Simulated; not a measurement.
GeCl$_{4}$

The calculation's input:

```
crystal:
  lattice:
    - [9.69, 0.0, 0.0]
    - [0.0, 6.451, 0.0]
    - [-2.2111359411, 0.0, 9.5206068005]
  atoms:
    - { symbol: Ge, position: [0.2514954143, 0.5755688512, 0.6373533157] }
    - { symbol: Ge, position: [0.7485045857, 0.0755688512, 0.8626466843] }
    - { symbol: Ge, position: [0.7485045857, 0.4244311488, 0.3626466843] }
    - { symbol: Ge, position: [0.2514954143, 0.9244311488, 0.1373533157] }
    - { symbol: Cl, position: [0.3028900534, 0.4210043933, 0.4624255315] }
    - { symbol: Cl, position: [0.6971099466, 0.9210043933, 0.0375744685] }
    - { symbol: Cl, position: [0.6971099466, 0.5789956067, 0.5375744685] }
    - { symbol: Cl, position: [0.3028900534, 0.0789956067, 0.9624255315] }
    - { symbol: Cl, position: [0.4313502068, 0.5718597123, 0.8101644391] }
    - { symbol: Cl, position: [0.5686497932, 0.0718597123, 0.6898355609] }
    - { symbol: Cl, position: [0.5686497932, 0.4281402877, 0.1898355609] }
    - { symbol: Cl, position: [0.4313502068, 0.9281402877, 0.3101644391] }
    - { symbol: Cl, position: [0.079620797, 0.4185985419, 0.6960875029] }
    - { symbol: Cl, position: [0.920379203, 0.9185985419, 0.8039124971] }
    - { symbol: Cl, position: [0.920379203, 0.5814014581, 0.3039124971] }
    - { symbol: Cl, position: [0.079620797, 0.0814014581, 0.1960875029] }
    - { symbol: Cl, position: [0.1903445048, 0.8877986436, 0.581515499] }
    - { symbol: Cl, position: [0.8096554952, 0.3877986436, 0.918484501] }
    - { symbol: Cl, position: [0.8096554952, 0.1122013564, 0.418484501] }
    - { symbol: Cl, position: [0.1903445048, 0.6122013564, 0.081515499] }
kpoints:
  mp_grid: { grid: [3, 5, 3] }
scf:
  occupations: { method: fermi_dirac, width: 0.01 }
hamiltonian:
  xc: r2scan
  pseudopotentials: { kind: paw }
output:
  forces: true
  stress: true
  populations: true
  efg:
    quadrupole_moments_barn: { Ge: -0.196, Cl: -0.08112 }
    contact_densities: true
  write_density: true
  write_potential: true
  elf: true
  volumetric_format: npy
```

Command:

```sh
dft run input.yaml --threads 4 --pin off --max-ram 8192MiB --backend cpu --events-out ev --progress --plain --runs-dir out
```

Below, planes, directions and counts refer to the conventional cell (a = 9.69 Å, b = 6.45 Å, c = 9.77 Å, α = 90.00°, β = 103.07°, γ = 90.00°).

Space group P2₁/c; not relaxed (largest force 0.3 eV/Å).

Computed with DFT, r2SCAN, plane-wave PAW, default files, scalar-relativistic.

What can the converged valence pseudo-density and electron localisation function tell about the bonding?

Ge–Cl (2.14 Å): the density is about 0.83 e/Å³ at the midpoint; the ELF peaks at about 0.80 in the valence shell of Cl, 0.9 Å from its nucleus, and is about 0.70 at the midpoint.

Does the calculation make it a metal, or give it a gap?

It is gapped, with a Kohn–Sham gap of 4.5 eV at the computed k-points (the band edges may lie off the mesh, which would make the gap smaller).

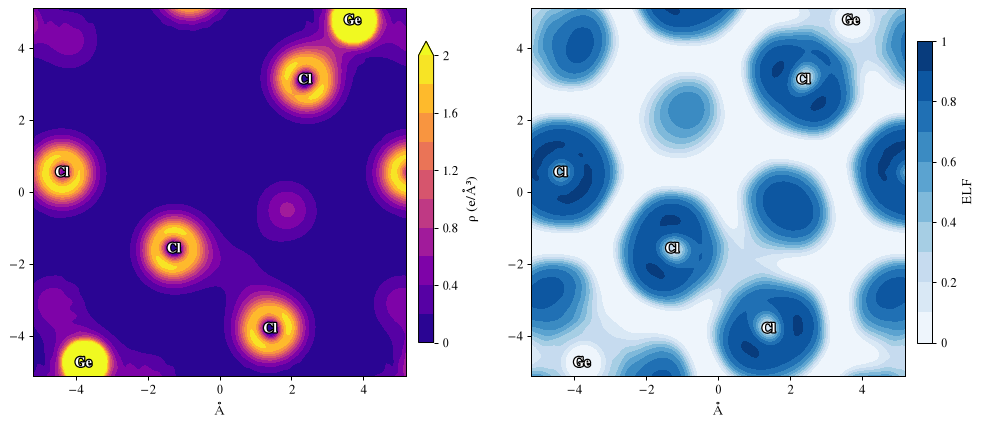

Computed valence pseudo-density and electron localisation function on the (010) plane of the conventional cell, in this order. 

Core electrons are frozen (PAW), and the valence fields are smoothed inside the atomic spheres.

The run behind this (20 atoms in its input) took 92 s on 4 threads of Arm Neoverse N1, with a peak memory of 3.1 GiB. The host was shared with other jobs. The program was a development build.
